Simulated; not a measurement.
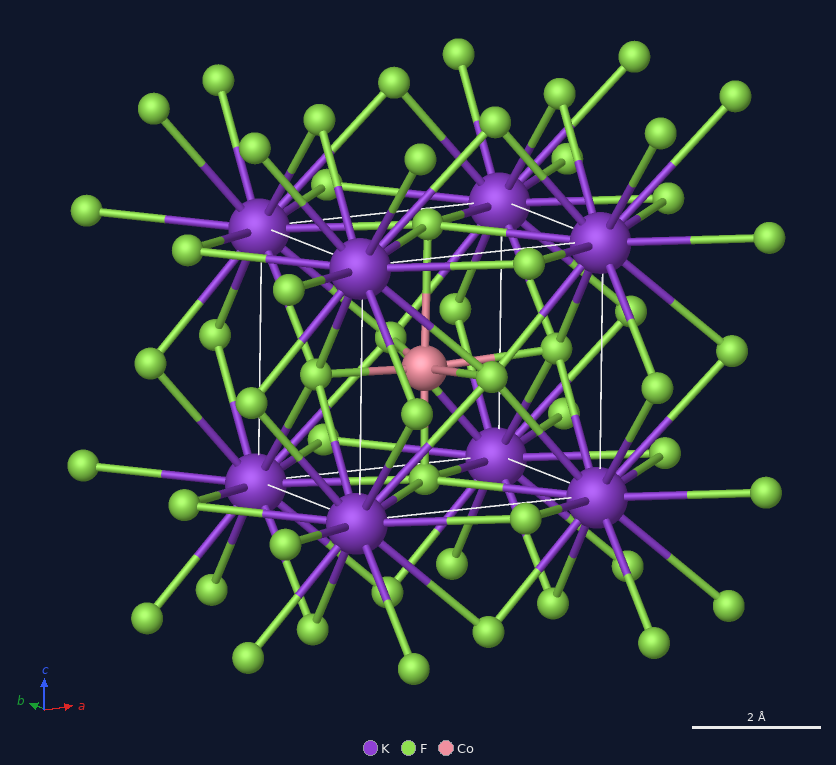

The figure gives a ball-and-stick picture of the atoms, viewed slightly off an axis. The frame is the simulation cell; atoms at its boundary are shown with their periodic copies. Some neighbours outside the box are added.

```
CELL_PARAMETERS angstrom
4.11704 0.03974 0.07103
0.03974 4.15909 -0.06970
0.07103 -0.06970 4.07704
ATOMIC_POSITIONS crystal
K 0.99692 0.01727 0.98553
F 0.01077 0.47125 0.49880
F 0.53438 0.97756 0.51228
F 0.49296 0.52729 0.03084
Co 0.48927 0.53522 0.46560
```

Run with DFT, PAW plane waves, PBE+U and these settings: wavefunction cutoff 420 eV, the zone sampled with 5×4×5 points, Fermi-Dirac smearing of 0.1 eV, U_eff = 1.06 eV on Co d, around-mean-field double counting, collinear spins. The state is ferromagnetic.

### List the Bader charges.

K +0.89 e; Co +1.44 e; F -0.77 e.

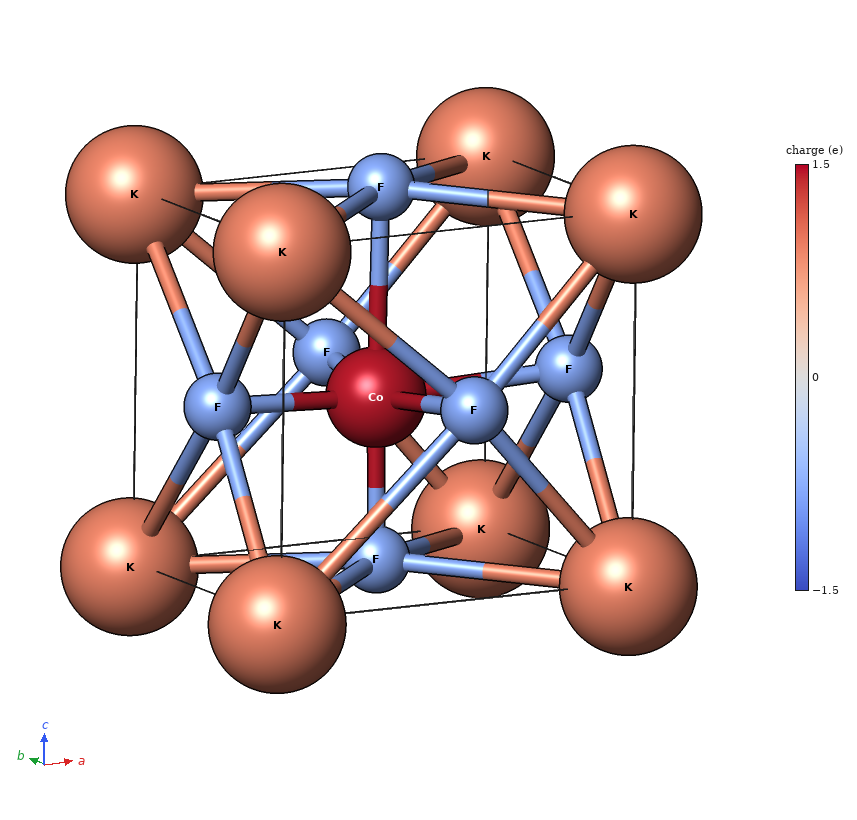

The atoms coloured by those charges.

The picture shows a known structure type with the cell strained and the atoms shaken on purpose; the geometry isn't optimised. A calculation with the program used it as input.

At this level of theory the cell isn't at rest (compressed, at 7 GPa and force components up to 3.3 eV/Å), so its distances can differ from those at equilibrium, the more so the softer the solid, and its magnetic state may change on relaxation.

Time and hardware: the run behind this (5 atoms in its input) took 40 s on one thread (processor not recorded). The program was a development build.
